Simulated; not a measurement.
## Al: one change and its effect

System: Al (I4₁/amd, 2 atoms in the cell).
Method of the first run: DFT, PBE, PAW with the program's default frozen-core files, scalar-relativistic, no spin polarisation.

The structure was built on a prototype by a generator; it need not be a known phase. Text and figures count atoms from 1; the logs count them from 0 in places.

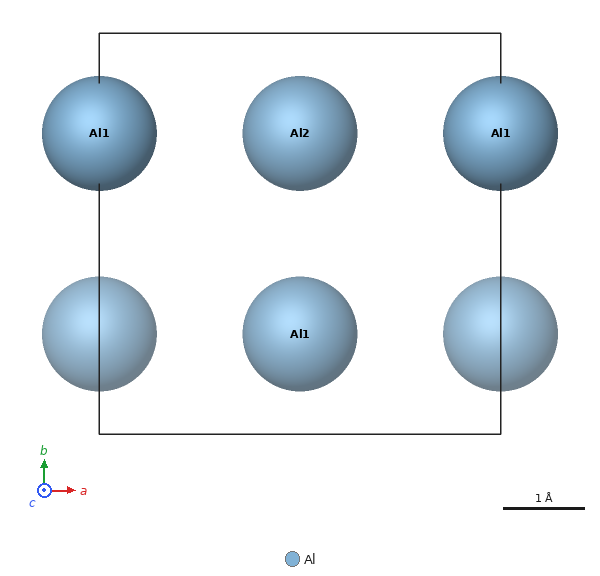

The starting structure (spheres-only view of the cell 2 times as large as that of the calculation, set on its symmetry axes, along the c axis; atoms are numbered from 1 in the order of the input).

**Input file, the first run**
```yaml
crystal:
  lattice:
    - [-2.4898262908, 2.4898262908, 1.3694044599]
    - [2.4898262908, -2.4898262908, 1.3694044599]
    - [2.4898262908, 2.4898262908, -1.3694044599]
  atoms:
    - { symbol: Al, position: [-0.375, -0.125, -0.25] }
    - { symbol: Al, position: [0.375, 0.125, 0.25] }
kpoints:
  mp_grid: { grid: [16, 16, 16] }
scf:
  occupations: { method: fermi_dirac, width: 0.05 }
hamiltonian:
  xc: pbe
  pseudopotentials: { kind: paw }
output:
  forces: true
  stress: true
  write_density: true
  write_potential: true
  elf: true
  volumetric_format: npy
relax:
  f_tol: 0.005
  max_steps: 40
  cell: {}
```

Command:
```bash
dft run input.yaml --threads 1 --pin off --max-ram 2048MiB --backend cpu --events-out ev --progress --plain --runs-dir out
```

Hardware: 1 thread of Intel Xeon (Sapphire Rapids), 64 GiB of memory available, shared host.

**Output, shortened to warnings, some set-up lines, iterations and results (the first run)**
```
Basis set: ecut = 420 eV, 681 PW (Γ), exchange–correlation on 54×54×54 points (8 copies of the dense FFT grid, shifted against one another)
Symmetry: 16 space group operations
k-points: 349 of 4096
Initial density: superposition of atomic densities (neutral atoms: chi_scale 0, normalization atom), corrected by the library's trained network
[...]
SCF iter   1: F=—  HF=-1074.291772 eV  |F-HF|=—  |Δ(HF+E_count)|=         —  Δρ=1.81e-3  dr2=1.18e-3  ethr=1.77e-3  ⟨swp⟩=5.3  Hψ=20286  notcnv=0
SCF iter   2: F=—  HF=-1074.291691 eV  |F-HF|=—  |Δ(HF+E_count)|=   8.05e-5  Δρ=1.11e-3  dr2=4.58e-4  ethr=1.97e-5  ⟨swp⟩=1.2  Hψ=5313  notcnv=0
SCF iter   3: F=—  HF=-1074.291597 eV  |F-HF|=—  |Δ(HF+E_count)|=   9.38e-5  Δρ=3.28e-5  dr2=1.58e-7  ethr=7.63e-6  ⟨swp⟩=1.3  Hψ=2621  notcnv=0
SCF iter   4: F=—  HF=-1074.291597 eV  |F-HF|=—  |Δ(HF+E_count)|=   6.70e-7  Δρ=7.43e-6  dr2=2.01e-8  ethr=2.63e-9  ⟨swp⟩=2.1  Hψ=3565  notcnv=0
SCF iter   5: F=-1074.291597 eV  HF=-1074.291597 eV  |F-HF|=1.19e-10  |Δ(HF+E_count)|=   4.12e-9  Δρ=1.30e-6  dr2=4.48e-10  ethr=3.35e-10  ⟨swp⟩=1.2  Hψ=2619  notcnv=0
[... 37 lines ...]
SCF iter   1: F=—  HF=-1074.450387 eV  |F-HF|=—  |Δ(HF+E_count)|=         —  Δρ=2.03e-6  dr2=8.28e-10  ethr=6.17e-9  ⟨swp⟩=3.0  Hψ=28025  notcnv=0
SCF iter   2: F=—  HF=-1074.450386 eV  |F-HF|=—  |Δ(HF+E_count)|=   5.71e-7  Δρ=1.02e-6  dr2=1.95e-10  ethr=1.38e-11  ⟨swp⟩=1.8  Hψ=2870  notcnv=0
SCF iter   3: F=-1074.450386 eV  HF=-1074.450386 eV  |F-HF|=4.55e-13  |Δ(HF+E_count)|=  1.22e-10  Δρ=3.59e-8  dr2=3.82e-13  ethr=1.00e-12  ⟨swp⟩=3.3  Hψ=10319  notcnv=0
SCF 8 converged in 3 iterations: F = -1074.450386 eV  dr2 = 3.82e-13
relax step   8: F+E_penalty+E_count = -1074.45038612 eV  Δ(F+E_penalty+E_count) = -2.096e-5 eV  max|allowed force component| = 2.168e-18 eV/Å  Δτ_max = 0.0000 Å  P = +0.011 …
basis re-selected at this cell: Δ(F+E_penalty+E_count) = -2.096e-5 eV, ΔP = +0.000 GPa vs the last step (what re-selecting the basis moved, of the pressure what is left beyond the Pulay correction that the steps carried, after the strain that the cell walked since its last selection, with what the …
SCF converged after 3 iterations
Free energy (F): -1074.450386 eV
Harris-Foulkes:  -1074.450386 eV  (|F-HF|=4.55e-13)
Internal energy: -1074.441993 eV  (E = F + TS)
E sigma→0 (E₀):  -1074.446190 eV
Entropy (-TS):   -0.008393 eV (-4.196 meV/atom)
Fermi energy:    6.162757 eV
--- Per-component energies (eV) ---
  E_band       = 13.817666
  E_kinetic    = 42.375887
  E_local      = 11.875257  (includes V_loc(G=0)·N_el)
  E_nonlocal   = 21.624546
  E_hartree    = 0.550579
  E_xc         = -77.896374
  E_vxc        = -55.790151  (∫ρ·V_xc dr)
  E_paw        = -934.697856  (= ΣΔE_a)
  E_vpaw       = -7.369028  (= ΣTr[D̂ρ^β])
  E_aug_tail   = -0.000004  (compensation charges beyond the density's cutoff)
  E_ewald      = -138.274028
  E_smearing   = -0.008393  (= −TS)
  E_closure    = 0.000000  (closes the sum)
  Σ components = -1074.450386   (vs F -1074.450386, Δ=0.00e0)
--- Forces (eV/Å), atoms counted from 1 ---
  atom   1  Al     0.00000000    -0.00000000     0.00000000
  atom   2  Al     0.00000000     0.00000000     0.00000000
  max |Σ_I F_I| component: 8.67e-19 eV/Å
--- Stress (GPa, compression-positive) ---
        0.014758       0.000000      -0.000000
        0.000000       0.014758      -0.000000
       -0.000000      -0.000000       0.004457
  P = ⅓ Tr σ = 0.0113 GPa (0.113 kbar)
--- Relaxed structure (6 steps of the walk, 6 accepted, 2 SCFs on fresh bases) ---
  F+E_penalty+E_count = -1074.45038612 eV   max|allowed force component| = 2.168e-18 eV/Å   (the final SCF, on the basis selected at the relaxed cell)
  cell:  # Å, volume = 38.3918 Å³
    - [-2.6455853964873537, 2.6455853964873537, 1.3713062696086527]
    - [2.6455853964873537, -2.6455853964873537, 1.3713062696086527]
    - [2.6455853964873537, 2.6455853964873537, -1.3713062696086527]
  atoms:
    - { symbol: Al, position: [-0.375, -0.12499999999999999, -0.25] }
    - { symbol: Al, position: [0.375, 0.12499999999999999, 0.25] }
```

For the second run the input was changed thus:
```diff
+  dispersion: d3bj
```

What does this change do to the results?

The total energies belong to different models, so their difference says nothing on which is more stable or more accurate. The volume per atom goes from 19.20 to 18.46 Å³. The number of SCF iterations is the same.

**Output, shortened to warnings, some set-up lines, iterations and results (the second run)**
```
Basis set: ecut = 420 eV, 681 PW (Γ), exchange–correlation on 54×54×54 points (8 copies of the dense FFT grid, shifted against one another)
Symmetry: 16 space group operations
k-points: 349 of 4096
Initial density: superposition of atomic densities (neutral atoms: chi_scale 0, normalization atom), corrected by the library's trained network
[...]
SCF iter   1: F=—  HF=-1074.947321 eV  |F-HF|=—  |Δ(HF+E_count)|=         —  Δρ=1.81e-3  dr2=1.18e-3  ethr=1.77e-3  ⟨swp⟩=5.3  Hψ=20286  notcnv=0
SCF iter   2: F=—  HF=-1074.947241 eV  |F-HF|=—  |Δ(HF+E_count)|=   8.05e-5  Δρ=1.11e-3  dr2=4.58e-4  ethr=1.97e-5  ⟨swp⟩=1.2  Hψ=5313  notcnv=0
SCF iter   3: F=—  HF=-1074.947147 eV  |F-HF|=—  |Δ(HF+E_count)|=   9.38e-5  Δρ=3.28e-5  dr2=1.58e-7  ethr=7.63e-6  ⟨swp⟩=1.3  Hψ=2621  notcnv=0
SCF iter   4: F=—  HF=-1074.947146 eV  |F-HF|=—  |Δ(HF+E_count)|=   6.70e-7  Δρ=7.43e-6  dr2=2.01e-8  ethr=2.63e-9  ⟨swp⟩=2.1  Hψ=3565  notcnv=0
SCF iter   5: F=-1074.947146 eV  HF=-1074.947146 eV  |F-HF|=1.19e-10  |Δ(HF+E_count)|=   4.12e-9  Δρ=1.30e-6  dr2=4.48e-10  ethr=3.35e-10  ⟨swp⟩=1.2  Hψ=2619  notcnv=0
[... 37 lines ...]
SCF iter   1: F=—  HF=-1075.041634 eV  |F-HF|=—  |Δ(HF+E_count)|=         —  Δρ=1.41e-6  dr2=4.16e-10  ethr=6.46e-9  ⟨swp⟩=3.1  Hψ=27913  notcnv=0
SCF iter   2: F=—  HF=-1075.041633 eV  |F-HF|=—  |Δ(HF+E_count)|=   5.79e-7  Δρ=7.09e-7  dr2=1.00e-10  ethr=6.94e-12  ⟨swp⟩=2.0  Hψ=3086  notcnv=0
SCF iter   3: F=-1075.041633 eV  HF=-1075.041633 eV  |F-HF|=2.27e-13  |Δ(HF+E_count)|=  1.14e-11  Δρ=2.57e-8  dr2=1.95e-13  ethr=1.00e-12  ⟨swp⟩=3.2  Hψ=9894  notcnv=0
SCF 8 converged in 3 iterations: F = -1075.041633 eV  dr2 = 1.95e-13
relax step   8: F+E_penalty+E_count = -1075.04163338 eV  Δ(F+E_penalty+E_count) = -1.163e-5 eV  max|allowed force component| = 0.000e0 eV/Å  Δτ_max = 0.0000 Å  P = +0.004 GPa …
basis re-selected at this cell: Δ(F+E_penalty+E_count) = -1.163e-5 eV, ΔP = +0.000 GPa vs the last step (what re-selecting the basis moved, of the pressure what is left beyond the Pulay correction that the steps carried, after the strain that the cell walked since its last selection, with what the …
SCF converged after 3 iterations
Free energy (F): -1075.041633 eV
Harris-Foulkes:  -1075.041633 eV  (|F-HF|=2.27e-13)
Internal energy: -1075.033175 eV  (E = F + TS)
E sigma→0 (E₀):  -1075.037404 eV
Entropy (-TS):   -0.008458 eV (-4.229 meV/atom)
Fermi energy:    6.528754 eV
--- Per-component energies (eV) ---
  E_band       = 15.473206
  E_kinetic    = 43.374718
  E_local      = 13.151691  (includes V_loc(G=0)·N_el)
  E_nonlocal   = 21.811420
  E_hartree    = 0.504771
  E_xc         = -78.360310
  E_vxc        = -56.394620  (∫ρ·V_xc dr)
  E_paw        = -934.825762  (= ΣΔE_a)
  E_vpaw       = -7.479541  (= ΣTr[D̂ρ^β])
  E_aug_tail   = -0.000004  (compensation charges beyond the density's cutoff)
  E_ewald      = -140.086713
  E_disp       = -0.602987  (pairwise vdW)
  E_smearing   = -0.008458  (= −TS)
  E_closure    = 0.000000  (closes the sum)
  Σ components = -1075.041633   (vs F -1075.041633, Δ=0.00e0)
--- Forces (eV/Å), atoms counted from 1 ---
  atom   1  Al     0.00000000     0.00000000     0.00000000
  atom   2  Al     0.00000000     0.00000000     0.00000000
  max |Σ_I F_I| component: 3.47e-18 eV/Å
--- Stress (GPa, compression-positive) ---
        0.005754      -0.000000      -0.000000
       -0.000000       0.005754       0.000000
        0.000000       0.000000       0.001678
  P = ⅓ Tr σ = 0.0044 GPa (0.044 kbar)
--- Relaxed structure (6 steps of the walk, 6 accepted, 2 SCFs on fresh bases) ---
  F+E_penalty+E_count = -1075.04163338 eV   max|allowed force component| = 0.000e0 eV/Å   (the final SCF, on the basis selected at the relaxed cell)
  cell:  # Å, volume = 36.9213 Å³
    - [-2.6111156499480996, 2.6111156499480996, 1.3538315939096515]
    - [2.6111156499480996, -2.6111156499480996, 1.3538315939096515]
    - [2.6111156499480996, 2.6111156499480996, -1.3538315939096515]
  atoms:
    - { symbol: Al, position: [-0.375, -0.125, -0.25] }
    - { symbol: Al, position: [0.375, 0.125, 0.25] }
```

**The two runs side by side**

| quantity | the first run | the second run |
| --- | --- | --- |
| outcome | converged | converged |
| free energy per atom (eV) | −537.2252 | −537.5208 |
| energy per atom, smearing taken to zero (eV) | −537.2231 | −537.5187 |
| pressure (GPa) | 0.01 | 0.00 |
| volume per atom (Å³) | 19.20 | 18.46 |
| largest force (eV/Å) | 0.000 | 0.000 |
| SCF iterations | 31 | 31 |
| irreducible k-points | 349 | 349 |
| wall time (shared host) | 24 s | 26 s |
